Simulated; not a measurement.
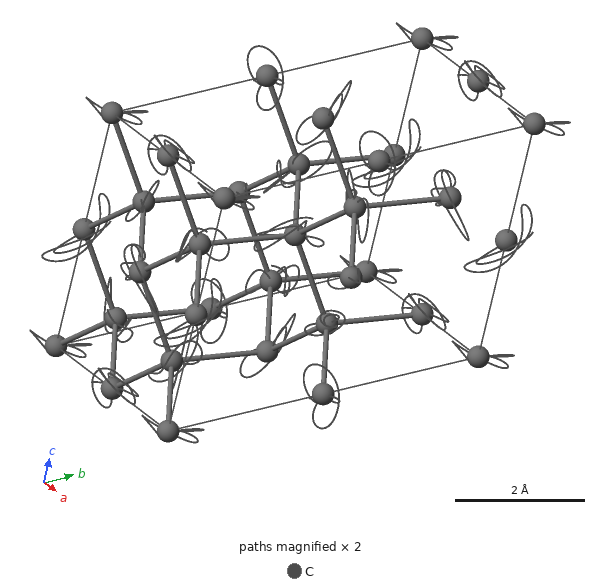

A Born-Oppenheimer molecular dynamics run of a 16-atom cell of C, 101 fs long. The cell was cut from the diamond crystal. Lines trace each atom's path, in the colour of its element; spheres stand at the starting positions. The excursions are magnified 2 times. Seen slightly off an axis in the reduced simulation cell.

These are results of DFT PBEsol, scalar-relativistic, plane waves, PAW, not measurements. Set-up: plane-wave cutoff 420 eV; k-point mesh 3 × 3 × 3; Fermi-Dirac smearing 0.3 eV; volume 1.05 times that of the reference cell; constant energy (NVE); velocities drawn for 7000 K; time step 1.12 fs.

How do the atoms move?

In the second half of the run the atoms are, in the root-mean-square, this far from where they began (common drift taken out): C 0.19 Å. The run lasts only 101 fs, too short to tell vibration from diffusion. The mean temperature in the second half is 3443 K (standard deviation 1232 K). The first frame carries almost no forces, so kinetic energy first flows into potential energy: the temperature drops from 7000 to 1539 K within 9.0 fs, and without a thermostat its mean stays below the start. The potential energy in the second half lies on average 435 meV per atom above the first frame. The total energy stays between 0 and 6.5 meV per atom of its start. A straight-line fit has a slope that amounts to +0.13 meV per atom over 101 fs (under 0.1 % of the mean kinetic energy), and the ripple about it is 0.8 % of the kinetic energy's fluctuation. With a drift under 2 % and a ripple under 7 %, the integration is accurate.

Timing: the PBEsol dynamics run behind this (16 atoms in its input) took 8.5 min on one thread of Arm Neoverse V1, with a peak memory of 0.34 GiB. Launch command: `dft run input.yaml --threads 1 --pin off --max-ram 3072MiB --backend cpu --events-out ev --progress --plain --runs-dir out`. The host was shared with other jobs. The program was a development build.
